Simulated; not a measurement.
System: Pb, space group Fd-3m (No. 227).

Structure:
```
CELL_PARAMETERS angstrom
0.00000 3.56976 3.56976
3.56976 0.00000 3.56976
3.56976 3.56976 0.00000
ATOMIC_POSITIONS crystal
Pb 0.12500 0.12500 0.12500
Pb 0.87500 0.87500 0.87500
```

Method: plane-wave DFT, scalar-relativistic PAW made under PBE with cores redone for the functional, no dispersion; the given relaxed cell is scaled uniformly, energy at zero smearing counts from the unscaled cell, pressure at the given Fermi-Dirac smearing is positive in compression. Level: revPBE, no spin polarisation.

wave cutoff 420 eV; smearing width 0.1 eV; k mesh 9×9×9.

V(given) is 45.49 Å³/atom.

Describe the result: the energy change per atom and pressure against V/V(given). The V/V(given) takes the values 0.88, 0.92, 0.96, 1.00, 1.04, 1.08, 1.12.

A third-order Birch–Murnaghan fit gives V0 = 45.32 Å³/atom, B0 = 22.9 GPa and B′ = 4.8. The energy change per atom is 55.88 meV at V/V(given) 0.88 and 39.77 meV at 1.12; the lowest computed point is at V/V(given) 1.00 (0.00 meV), and no other minimum shows. The pressure falls from 3.87 GPa at V/V(given) 0.88 to −1.97 GPa at 1.12, and changes sign near 1.00.

| V/V(given) | energy change per atom (meV) | pressure (GPa) |
| --- | --- | --- |
| 0.88 | 55.88 | 3.87 |
| 0.92 | 22.03 | 2.26 |
| 0.96 | 4.54 | 0.98 |
| 1.00 | 0.00 | −0.03 |
| 1.04 | 5.70 | −0.83 |
| 1.08 | 19.52 | −1.47 |
| 1.12 | 39.77 | −1.97 |

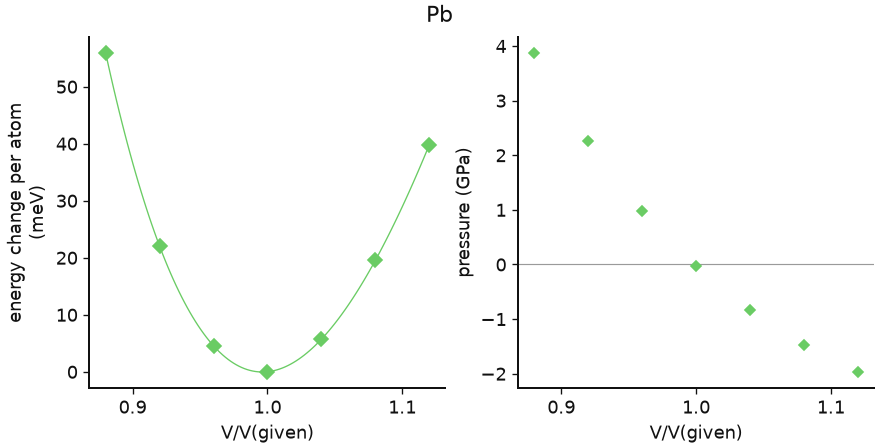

Timing: 7 timed runs behind this (revPBE equation of state; inputs of 2 atoms) needed 1 to 1.4 s of wall time each (median 1.2 s), on 2 threads of Intel Xeon 6975P-C (Granite Rapids). Launch command: `dft run input.yaml --threads 2 --pin off --max-ram 5120MiB --backend cpu --events-out ev --progress --plain --runs-dir out`. The hosts were shared, so the times are rough. The program was a development build.
